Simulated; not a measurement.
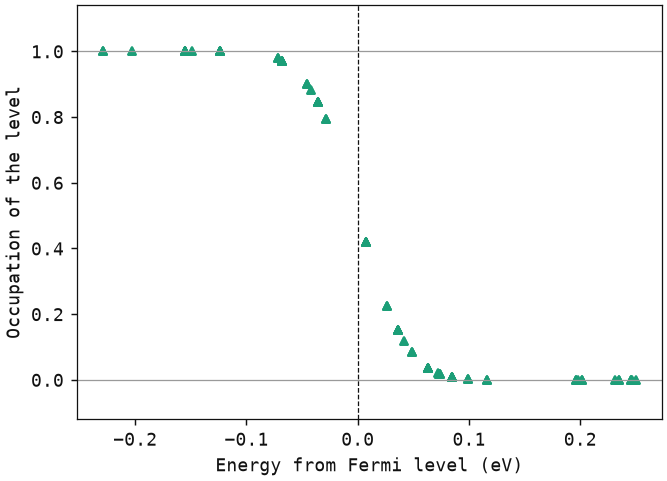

Occupations of the one-electron levels of the k mesh against their energy, from a run on GdRh, space group Pm-3m, 2 atoms in the cell, with the program.

**Which smearing scheme was used (Fermi-Dirac, Gaussian, Methfessel-Paxton or cold), and about what width?**

Gaussian smearing with a width of 0.05 eV. The occupations stay between 0 and 1 and die off fast, as an error function; the slope at the Fermi level is 1/(√π × width).

Time and hardware: the run behind this took 21 s of wall time on 4 threads of Intel Xeon Platinum 8375C (Ice Lake). Shared host; development build.
